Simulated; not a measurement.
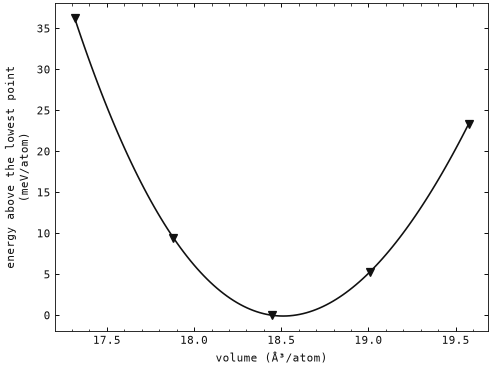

Plotted: energy above the lowest point against volume for LaN, space group Fm-3m (No. 225) (one of a set of cubic test structures, which need not be the stable phase).

Method: equation of state of a cubic crystal from periodic Kohn-Sham density functional theory without spin, third-order Birch-Murnaghan fit to the free energies; pressure corrected for the finite basis (development build). Level: HSE06.

structure type rock salt; atoms in cell 2; space group number 225; lattice centring face-centred primitive; k mesh 4×4×4; occupation method Fermi–Dirac; occupation width 0.05 eV; wave cutoff 420 eV; datasets soft-1 PAW; density tolerance 1e-10 eV; bands 12; density cutoff ratio 4; search for lower states default; exchange singularity Wigner-Seitz.

> What equilibrium volume and bulk modulus follow from the curve?

A third-order Birch–Murnaghan fit gives V0 = 18.51 Å³/atom, B0 = 135 GPa and B′ = 4.0.

Note: coarse k-mesh, values are not converged in k.
